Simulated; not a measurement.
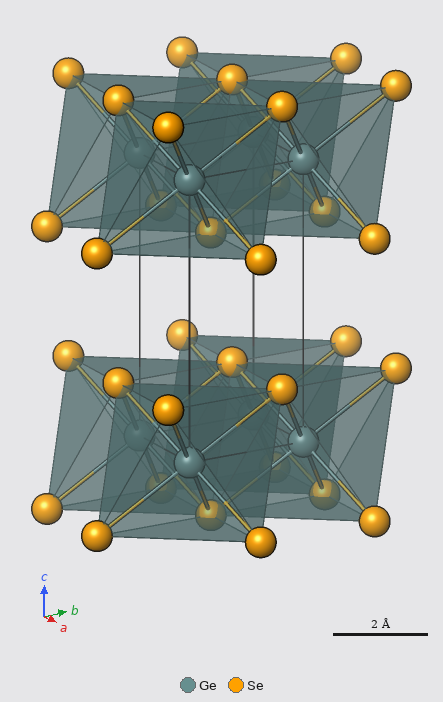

Fig. 1: The input geometry (polyhedral view of the cell of the calculation, seen slightly off an axis; polyhedra are completed across the faces of the cell).

Single-point calculation, with input and output: GeSe$_{2}$

The run: single-point calculation of GeSe$_{2}$ (P-3m1, 3 atoms in the cell). Method and program: DFT, r2SCAN, plane waves, PAW, no spin polarisation.

The structure was built on a prototype by a generator. The geometry comes from this level: r2scan-rvv10. It belongs to a series of runs on one base structure; here: accuracy = high.

## The program's output
```
scf.n_extra_bands = 4 over 23 filled bands (N_el = 46.0): the run solves 27 bands
Engine: dft, x86_64-unknown-linux-gnu
Pseudopotentials: kind: paw
Pseudopotential: Ge, paw, valence charge 14, recommended cutoff 500 eV (meta_gga), Ge.paw
Pseudopotential: Se, paw, valence charge 16, recommended cutoff 500 eV (meta_gga), Se.paw
Functional definition: r2SCAN
  parameter k0 = 0.174
  parameter k1 = 0.065
  parameter a1 = 4.9479
  exchange = r2scan_x(k0 = k0, k1 = k1, a1 = a1)
  correlation = r2scan_c
Crystal: 3 atoms, lattice volume = 68.918 Å³
Basis set: ecut = 500 eV, 1775 PW (Γ), exchange–correlation on 160×160×270 points (125 copies of the dense FFT grid, shifted against one another)
Bands: 27, of which v1, the nominal top of the filled ones, is band 23 counted from 1 (22 counted from 0)
Symmetry: 12 space group operations
Space group: P-3m1 (ITA 164), of the structure as read, at distance tolerance 4.1e-5 Å
k-points: 24 of 144
Non-local potential: Ge, projectors of the file, l = 0: 2, l = 1: 2, l = 2: 3, l = 3: 1
Non-local potential: Se, projectors of the file, l = 0: 2, l = 1: 2, l = 2: 3, l = 3: 1
PAW form: soft (Blöchl's): semilocal exchange-correlation on the pseudo side does not see the compensation charge
PAW frozen core: Ge, regenerated for the run's functional (the file was generated under x = pbe(κ = 0.804, μ = 0.2195149727645171), c = pbe(β = 0.06672455060314922))
PAW frozen core: Se, regenerated for the run's functional (the file was generated under x = pbe(κ = 0.804, μ = 0.2195149727645171), c = pbe(β = 0.06672455060314922))
PAW one-centre angular grid: Ge, 590 points (default); XC on 160 Gauss nodes
PAW one-centre angular grid: Se, 590 points (default); XC on 160 Gauss nodes
Initial density: superposition of atomic densities (neutral atoms: chi_scale 0, normalization atom), corrected by the library's trained network
Initial wavefunctions: pseudopotential atomic-orbital guess
Functional: x = r2scan, c = r2scan; τ floored in thin density (d = 2e-4 eV/Å³)
SCF iter   1: F=—  HF=-15259.573409 eV  |F-HF|=—  |Δ(HF+E_count)|=         —  Δρ=7.82e-3  dr2=6.46e-2  dr2_τ=7.24e-3  ethr=1.77e-3  ⟨swp⟩=6.2  Hψ=2579  notcnv=0
preconditioner: auto → Resta (q_TF=auto, 2.551 Å⁻¹)  ε∞=4.0  [insulator: Δε(μ)=0.150 eV  Ē_g=10.359 eV  σ=0.020 eV  W_gap=0.95  n_scr=22 (ndim 8)  ℏωp=17.9 eV  f_vac=0.077  D(μ)=0.16/eV (n_scr^D=0)  ε∞_Penn≈4.0]
SCF iter   2: F=—  HF=-15259.595569 eV  |F-HF|=—  |Δ(HF+E_count)|=   2.22e-2  Δρ=3.43e-3  dr2=8.83e-3  dr2_τ=1.79e-4  ethr=1.40e-4  ⟨swp⟩=3.7  Hψ=1515  notcnv=0
SCF iter   3: F=—  HF=-15259.595552 eV  |F-HF|=—  |Δ(HF+E_count)|=   1.70e-5  Δρ=1.13e-3  dr2=6.18e-4  dr2_τ=1.20e-5  ethr=1.92e-5  ⟨swp⟩=2.0  Hψ=846  notcnv=0
SCF iter   4: F=—  HF=-15259.595694 eV  |F-HF|=—  |Δ(HF+E_count)|=   1.42e-4  Δρ=3.67e-4  dr2=7.12e-5  dr2_τ=1.32e-6  ethr=1.34e-6  ⟨swp⟩=2.4  Hψ=991  notcnv=0
SCF iter   5: F=—  HF=-15259.595720 eV  |F-HF|=—  |Δ(HF+E_count)|=   2.54e-5  Δρ=5.66e-5  dr2=2.55e-6  dr2_τ=3.63e-8  ethr=1.55e-7  ⟨swp⟩=2.4  Hψ=960  notcnv=0
SCF iter   6: F=—  HF=-15259.595721 eV  |F-HF|=—  |Δ(HF+E_count)|=   1.13e-6  Δρ=1.67e-5  dr2=3.05e-7  dr2_τ=6.48e-9  ethr=5.53e-9  ⟨swp⟩=2.0  Hψ=960  notcnv=0
iter 7 met the thresholds in force, and the SCF goes on for the forces or the stress (scf.convergence.dr2_threshold)
SCF iter   7: F=-15259.595721 eV  HF=-15259.595721 eV  |F-HF|=1.32e-8  |Δ(HF+E_count)|=   1.80e-7  Δρ=7.80e-6  dr2=2.97e-8  dr2_τ=5.22e-10  ethr=2.17e-10  ⟨swp⟩=5.5  Hψ=2676  notcnv=0
SCF iter   8: F=—  HF=-15259.595721 eV  |F-HF|=—  |Δ(HF+E_count)|=   2.21e-9  Δρ=2.04e-6  dr2=3.70e-9  dr2_τ=5.00e-11  ethr=6.46e-11  ⟨swp⟩=2.0  Hψ=959  notcnv=0
SCF iter   9: F=—  HF=-15259.595721 eV  |F-HF|=—  |Δ(HF+E_count)|=   1.19e-9  Δρ=3.45e-7  dr2=1.22e-10  dr2_τ=1.43e-12  ethr=8.04e-12  ⟨swp⟩=2.0  Hψ=840  notcnv=0
SCF iter  10: F=-15259.595721 eV  HF=-15259.595721 eV  |F-HF|=3.64e-12  |Δ(HF+E_count)|=  5.82e-11  Δρ=6.58e-8  dr2=3.41e-12  dr2_τ=6.44e-14  ethr=1.00e-12  ⟨swp⟩=4.0  Hψ=2042  notcnv=0
SCF 1 converged in 10 iterations: F = -15259.595721 eV  dr2 = 3.41e-12
  greatest PAW one-centre occupation: 1.000 electrons in one spin orbital (limit 2), on the Se atom at site 2 (counted from 0), in its partial waves of l = 2
```

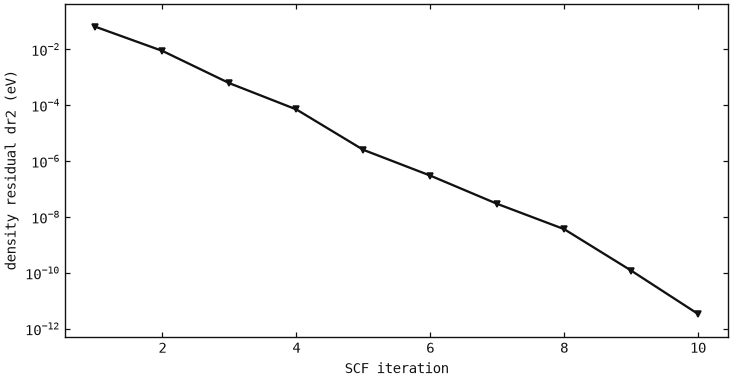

Fig. 2: Convergence of the self-consistent field: density residual dr2 against the SCF iteration. The residual falls at every step.

```
SCF converged after 10 iterations
Free energy (F): -15259.595721 eV
Harris-Foulkes:  -15259.595721 eV  (|F-HF|=3.64e-12)
Internal energy: -15259.595196 eV  (E = F + TS)
E sigma→0 (E₀):  -15259.595458 eV
Entropy (-TS):   -0.000524 eV (-0.175 meV/atom)
Fermi energy:    8.080356 eV
--- Per-component energies (eV) ---
  E_band       = -938.772176
  E_kinetic    = 348.759435
  E_local      = -7571.963110  (includes V_loc(G=0)·N_el)
  E_nonlocal   = -769.002631
  E_hartree    = 3616.609179
  E_xc         = -265.267326
  E_vxc        = -278.877914  (∫ρ·V_xc dr)
  E_paw        = -5886.058072  (= ΣΔE_a)
  E_vpaw       = 84.971577  (= ΣTr[D̂ρ^β])
  E_aug_tail   = -0.000408  (compensation charges beyond the density's cutoff)
  E_vtau       = 14.122490  (kinetic-family band-sum trace: ∫τ·v_τ [+ j·A + Jᵃ·Aᵃ] dr)
  E_ewald      = -4728.056957
  E_core_change = -4.615306  (= ΣΔE_core)
  E_smearing   = -0.000524  (= −TS)
  E_closure    = 0.000000  (closes the sum)
  Σ components = -15259.595721   (vs F -15259.595721, Δ=0.00e0)
--- Forces (eV/Å), atoms counted from 1 ---
  atom   1  Ge    -0.00000000    -0.00000000     0.00000000
  atom   2  Se     0.00000000     0.00000000    -0.05949853
  atom   3  Se     0.00000000    -0.00000000     0.05949853
  max |Σ_I F_I| component: 1.58e-30 eV/Å
--- Stress (GPa, compression-positive) ---
        1.122804       0.000000       0.000000
        0.000000       1.122804       0.000000
        0.000000       0.000000       0.718855
  P = ⅓ Tr σ = 0.9882 GPa (9.882 kbar)
--- Band table (eV; the first three rows and the last of 24) ---
  k-point 0: bands = ["-39.9534", "-39.9534", "-39.9534", "-39.9534", "-39.9262", "-39.9262", "-39.9253", "-39.9253", "-39.9147", "-39.9142", "-17.4798", "-17.4798", "-17.4481", "-17.4481", "-17.4472", "-7.4202", "-5.2029", "0.8502", "7.3173", "7.3173", "7.5901", "7.7131", "7.7131", "9.1407", "11.7538", "12.5142", "12.5142"]
  k-point 1: bands = ["-39.9534", "-39.9534", "-39.9534", "-39.9534", "-39.9261", "-39.9261", "-39.9254", "-39.9254", "-39.9146", "-39.9143", "-17.4798", "-17.4798", "-17.4481", "-17.4481", "-17.4472", "-7.3533", "-5.3720", "1.3007", "6.3989", "7.2827", "7.2827", "7.7771", "7.7771", "9.9279", "11.7038", "12.3909", "12.3909"]
  k-point 2: bands = ["-39.9534", "-39.9534", "-39.9534", "-39.9534", "-39.9260", "-39.9260", "-39.9255", "-39.9255", "-39.9145", "-39.9144", "-17.4798", "-17.4798", "-17.4481", "-17.4481", "-17.4472", "-7.2769", "-5.5434", "1.8648", "5.4334", "7.2553", "7.2553", "7.8349", "7.8349", "10.3835", "11.6406", "12.2724", "12.2724"]
  k-point 23: bands = ["-39.9527", "-39.9525", "-39.9524", "-39.9524", "-39.9265", "-39.9262", "-39.9262", "-39.9258", "-39.9136", "-39.9136", "-17.4860", "-17.4860", "-17.4471", "-17.4471", "-17.4356", "-4.5847", "-4.5847", "-0.9781", "3.1396", "3.1396", "3.5488", "7.2776", "7.2776", "9.9963", "12.8623", "12.8623", "13.9090"]
```

The run was set up as follows.

## The input
```yaml
crystal:
  lattice:
    - [3.5983186786, 0.0, 0.0]
    - [-1.7991593393, 3.1162353866, 0.0]
    - [0.0, 0.0, 6.1461566117]
  atoms:
    - { symbol: Ge, position: [0.0, 0.0, 0.0] }
    - { symbol: Se, position: [0.3333333333, 0.6666666667, 0.2423790611] }
    - { symbol: Se, position: [0.6666666667, 0.3333333333, 0.7576209389] }
kpoints:
  mp_grid: { grid: [6, 6, 4] }
hamiltonian:
  xc: r2scan
scf:
  occupations: { method: fermi_dirac, width: 0.02 }
  n_extra_bands: 4
output:
  forces: true
  stress: true
  eigenvalues: true
accuracy: high
```

Launched with:
```bash
dft run input.yaml --threads 4 --pin off --max-ram 3686MiB --backend cpu --events-out ev --progress --plain --runs-dir out
```

## Key numbers

| quantity | value |
| --- | --- |
| outcome | converged |
| space group (tolerance 0.01 Å) | P-3m1 (164) |
| electrons treated | 46 |
| free energy | −15259.5957 eV |
| Fermi energy | 8.080 eV |
| band gap | 0.13 eV |
| pressure | 0.99 GPa |
| largest force (length of the vector) | 0.059 eV/Å |
| hardware | 4 threads of an x86-64 CPU, shared host |
| wall time | 8.5 s (CPU time 19 s) |
| peak memory | 0.84 GiB |

## Notes

Settings chosen away from the usual ones: accuracy = high.
